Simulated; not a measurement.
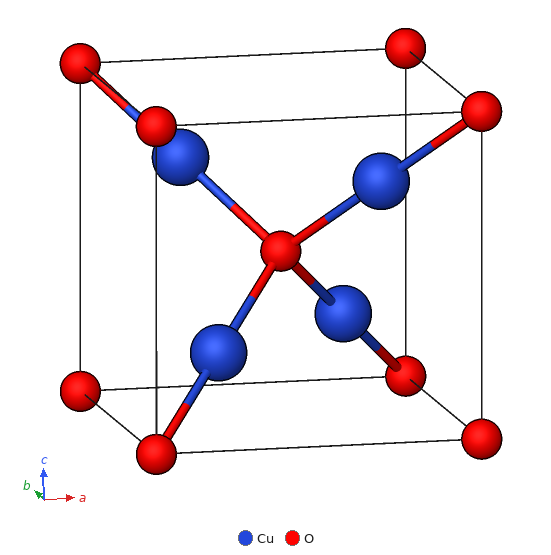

Drawn in the ball-and-stick manner and seen slightly off an axis. Atoms at the boundary of the unit cell (the box) are drawn once for each face, edge or corner they touch. Cell: a = 4.30 Å, b = 4.30 Å, c = 4.30 Å, α = 89.90°, β = 89.90°, γ = 90.10°.

The initial geometry was a structure based on an entry of the Crystallography Open Database. Earlier steps of the study may have refined or changed the cell and positions. It went into a calculation with the program.

Give a description of the structure.

It has the composition Cu$_{2}$O. Strictly the space group is R-3m (No. 166, within 0.01 Å). It is a distorted form of a primitive cubic structure, space group Pn-3m (No. 224) within 0.25 Å: cuprite (Cu₂O) type. It has 6 atoms to the cell (4 Cu, 2 O). The coordination shell of Cu holds two O in a linear arrangement at about 1.9 Å. The O atoms are each bonded to four Cu in a tetrahedral arrangement at about 1.9 Å. The bonds build a three-dimensional framework.

Method used: DFT PBE+U, scalar-relativistic, plane waves, PAW. It ran with a kinetic-energy cutoff of 420 eV, k-points about 0.12 Å⁻¹ apart, Gaussian smearing of 0.02 eV, U_eff = 4.00 eV on Cu d, no spin polarisation.

How large a gap does the method give, if there is one?

A semiconductor at this level, with a gap of 0.73 eV, direct.

Give the Bader charge of each element.

Cu +0.53 e; O -1.06 e.

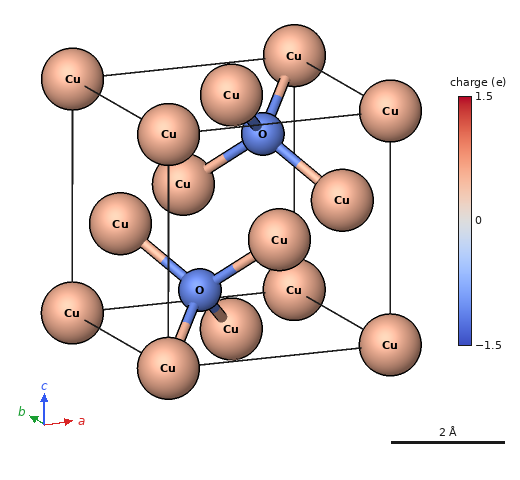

The atoms coloured by those charges. The run's cell of 6 atoms is drawn, so axes and origin can differ from the first picture.

Do the forces and the stress vanish for this geometry?

No. All forces vanish to within 0.01 eV/Å. The pressure is 2.4 GPa, so the cell would expand.

The PBE+U single point behind this (6 atoms in its input) took 4.7 min on one thread of Arm Neoverse V1, with a peak memory of 2.4 GiB. Launch command: `dft run input.yaml --threads 1 --pin off --max-ram 2560MiB --backend cpu --events-out ev --progress --plain --runs-dir out`. The host was shared, so the time is rough. The program was a development build.
